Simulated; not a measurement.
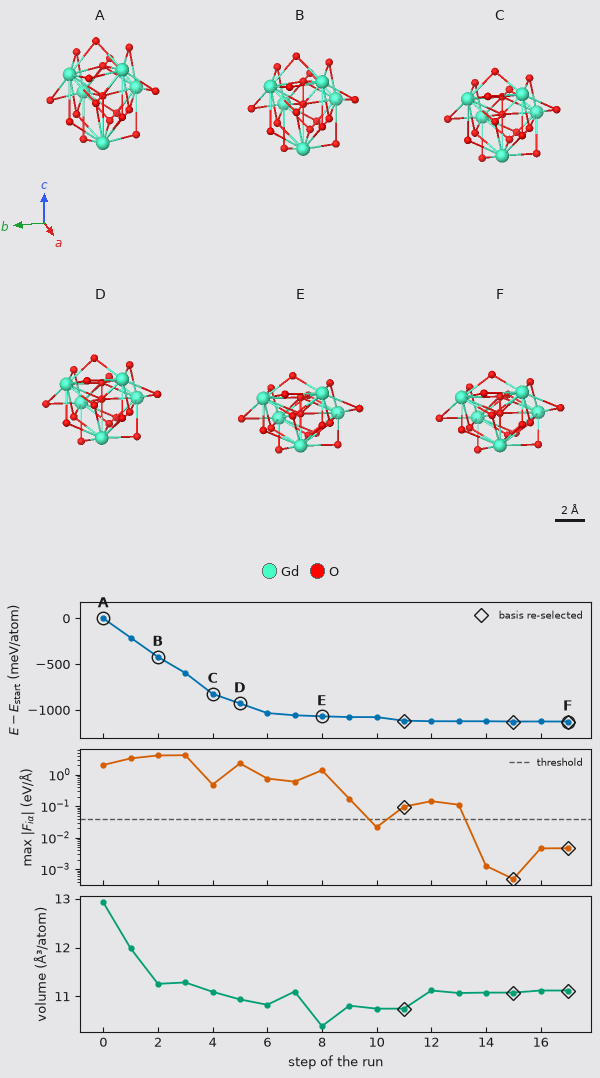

Frames of a relaxation of a crystal of GdO$_{4}$ (a generated structure, set up in I4/mmm) (coarse preliminary run), marked on the history of the run. A ball-and-stick model of the atoms within 4.2 Å of the atom that moves most (axes of the conventional cell (2 times the calculation's cell)), seen from a free direction. Lengths and directions refer to the drawn axes.

Level of theory: DFT PBE, scalar-relativistic, plane waves, PAW.

The input:
```yaml
crystal:
  lattice:
    - [-1.88261998, 1.88261998, 4.55814517]
    - [1.88261998, -1.88261998, 4.55814517]
    - [1.88261998, 1.88261998, -4.55814517]
  atoms:
    - { symbol: Gd, position: [0.0, 0.0, 0.0], spin: 7.0 }
    - { symbol: O, position: [0.38, 0.38, 0.0] }
    - { symbol: O, position: [0.62, 0.62, 0.0] }
    - { symbol: O, position: [0.75, 0.25, 0.5] }
    - { symbol: O, position: [0.25, 0.75, 0.5] }
basis:
  ecutwfc: 420
kpoints:
  mp_grid: { grid: [6, 6, 6] }
hamiltonian:
  xc: pbe
scf:
  occupations: { method: gaussian, width: 0.1 }
  lower_state_search: "off"
output:
  forces: true
  stress: true
  eigenvalues: true
  populations: true
magnetization:
  spin_polarized: true
relax:
  adjacent_minimum: "off"
  f_tol: 0.04
  max_steps: 70
  cell: { stress_tol: 0.4 }
```

Command:
```bash
dft run input.yaml --threads 1 --pin off --max-ram 2560MiB --backend cpu --events-out ev --progress --plain --runs-dir out
```

**What happens along the run?**

The largest moves relative to the cell, 0.11 Å, are those of O2 and O3. O2 goes along +c. Gd stays in place. The volume changes by −14.0 %, with a = b 3.765 → 4.325 Å (+14.9 %), c 9.116 → 5.944 Å (−34.8 %). Near-neighbour distances that change, for instance: Gd1–O2 3.464 → 2.366 Å, O2–O3 2.188 → 1.212 Å, Gd1–O4 2.956 → 2.624 Å, Gd1–O2 (another image) 2.878 → 3.118 Å. New near contacts form: O2–O3 (2.19 → 1.21 Å). Among the angles between lasting bonds that change: Gd1–O4–Gd1 79.1° → 111.0°, Gd1–O2–Gd1 135.3° → 157.6°, Gd1–O4–Gd1 126.5° → 108.7°. The space group stays I4/mmm (No. 139). Over 14 accepted moves (17 points after the start) the energy falls by 1125 meV per atom. Largest force component: 2 eV/Å at the start, 0.0046 eV/Å at the end. Pressure: −14.71 GPa at the start and −0.02 GPa at the end. At 3 points the geometry stayed and the basis and grid were re-selected for the new cell (energy shift of 38.8 meV per atom at most each time). The run may lie on a higher electronic state than the lowest, so the end point isn't shown to be the ground-state structure. Energy changes below include the shifts from bases selected anew. From step 0 to 2: O atoms move most (0.15 Å), volume −12.9 %, energy −420 meV per atom. From step 2 to 4: O atoms move most (0.10 Å), volume −1.4 %, energy −403 meV per atom. From step 4 to 5: volume −1.4 %, energy −104 meV per atom. From step 5 to 8: O atoms move most (0.08 Å), volume −5.0 %, energy −141 meV per atom. From step 8 to 17: volume +7.0 %, energy −56.7 meV per atom.

```json
{"step": "0", "E − E(0), meV/atom": "0.00", "largest force component, eV/Å": "2.0305", "pressure, GPa": "-14.71", "volume, Å³/atom": "12.924", "note": ""}
{"step": "1", "E − E(0), meV/atom": "-209.90", "largest force component, eV/Å": "3.2779", "pressure, GPa": "-9.95", "volume, Å³/atom": "11.984", "note": ""}
{"step": "2", "E − E(0), meV/atom": "-420.43", "largest force component, eV/Å": "4.0656", "pressure, GPa": "-4.06", "volume, Å³/atom": "11.257", "note": ""}
{"step": "3", "E − E(0), meV/atom": "-595.07", "largest force component, eV/Å": "4.1376", "pressure, GPa": "-4.63", "volume, Å³/atom": "11.286", "note": ""}
{"step": "4", "E − E(0), meV/atom": "-823.65", "largest force component, eV/Å": "0.4854", "pressure, GPa": "0.95", "volume, Å³/atom": "11.094", "note": ""}
{"step": "5", "E − E(0), meV/atom": "-927.63", "largest force component, eV/Å": "2.2724", "pressure, GPa": "4.50", "volume, Å³/atom": "10.938", "note": ""}
{"step": "6", "E − E(0), meV/atom": "-1033.08", "largest force component, eV/Å": "0.7553", "pressure, GPa": "0.58", "volume, Å³/atom": "10.828", "note": ""}
{"step": "7", "E − E(0), meV/atom": "-1057.22", "largest force component, eV/Å": "0.6000", "pressure, GPa": "-4.16", "volume, Å³/atom": "11.099", "note": ""}
{"step": "8", "E − E(0), meV/atom": "-1068.50", "largest force component, eV/Å": "1.3762", "pressure, GPa": "6.95", "volume, Å³/atom": "10.391", "note": ""}
{"step": "9", "E − E(0), meV/atom": "-1076.56", "largest force component, eV/Å": "0.1717", "pressure, GPa": "-0.98", "volume, Å³/atom": "10.811", "note": ""}
{"step": "10", "E − E(0), meV/atom": "-1077.38", "largest force component, eV/Å": "0.0216", "pressure, GPa": "-0.11", "volume, Å³/atom": "10.749", "note": ""}
{"step": "11", "E − E(0), meV/atom": "-1116.22", "largest force component, eV/Å": "0.0971", "pressure, GPa": "3.89", "volume, Å³/atom": "10.749", "note": "same geometry, new basis"}
{"step": "12", "E − E(0), meV/atom": "-1121.99", "largest force component, eV/Å": "0.1442", "pressure, GPa": "-0.45", "volume, Å³/atom": "11.121", "note": ""}
{"step": "13", "E − E(0), meV/atom": "-1122.38", "largest force component, eV/Å": "0.1117", "pressure, GPa": "0.01", "volume, Å³/atom": "11.069", "note": ""}
{"step": "14", "E − E(0), meV/atom": "-1122.36", "largest force component, eV/Å": "0.0013", "pressure, GPa": "-0.01", "volume, Å³/atom": "11.078", "note": ""}
{"step": "15", "E − E(0), meV/atom": "-1125.19", "largest force component, eV/Å": "0.0005", "pressure, GPa": "0.40", "volume, Å³/atom": "11.078", "note": "same geometry, new basis"}
{"step": "16", "E − E(0), meV/atom": "-1125.00", "largest force component, eV/Å": "0.0046", "pressure, GPa": "-0.04", "volume, Å³/atom": "11.120", "note": ""}
{"step": "17", "E − E(0), meV/atom": "-1125.25", "largest force component, eV/Å": "0.0046", "pressure, GPa": "-0.02", "volume, Å³/atom": "11.120", "note": "same geometry, new basis"}
```

Timing: the PBE cell relaxation behind this (5 atoms in its input) took 4.4 min (wall time) on one thread of Arm Neoverse V1, with a peak memory of 0.42 GiB. The host was shared with other jobs. The program was a development build.
